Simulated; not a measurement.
System: CoCu2SnS4, space group I-42m, 8 atoms in the cell, a structure borrowed from another compound.

```
Co S Cu Sn
1.0
     0.00000    5.41019    0.00000
     5.41019    0.00000    0.00000
     2.70510    2.70510   -5.34864
Co S Cu Sn
1 4 2 1
Cartesian
  0.0000 0.0000 0.0000
  4.0847 4.0847 -3.9366
  1.3796 4.0306 -1.4120
  6.7357 6.7357 -3.9366
  4.0306 1.3796 -1.4120
  2.7051 5.4102 -2.6743
  5.4102 2.7051 -2.6743
  2.7051 2.7051 0.0000
```

Level of theory: DFT with r2SCAN, PAW plane waves, spin-polarised, 5×5×5 k mesh, 500 eV cutoff, Gaussian smearing of 0.018 eV.

What Bader charges does it give?

The Bader charges are Sn +1.62 e, Co +0.94 e, Cu +0.54 e and S −0.91 e. Summed over the cell, Sn gives up most (1.6 e) and S takes most (3.6 e). The largest moments sit on Co, up to 2.5 μB; the cell's net moment is 3.0 μB.

The structure was built from a prototype or by substitution, so it need not be a known phase.

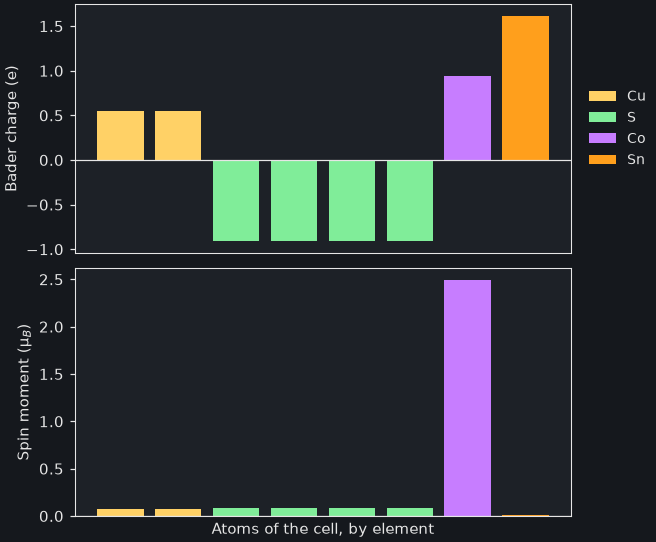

Bader charges of the atoms (positive: electrons lost), with their spin moments below.

Timing: the run behind this (8 atoms in its input) took 4.5 min on one thread (processor not recorded). The program was a development build.
